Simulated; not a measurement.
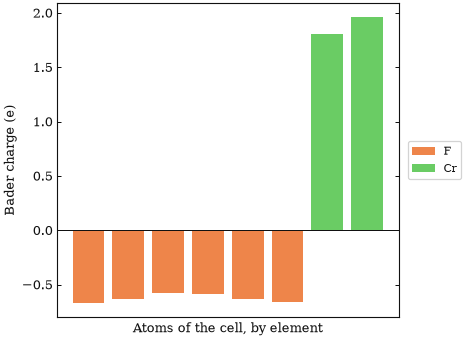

Write a caption with the findings.

Bader charges of the atoms (positive: electrons lost). System: CrF3, space group P1 (No. 1), 8 atoms in the cell, a distorted cell. Level of theory: DFT with PBEsol, PAW plane waves, no spin polarisation, 4×4×4 k mesh, 420 eV cutoff.

The Bader charges are Cr from +1.81 to +1.96 e and F from −0.67 to −0.58 e. Electrons move from Cr to F, 3.8 e a cell.

The atoms aren't at rest in this cell (largest force 5.9 eV/Å), so the relaxed material can differ.

Run time: the run behind this (8 atoms in its input) took 45 s of wall time on 2 threads (processor not recorded). The program was a development build.
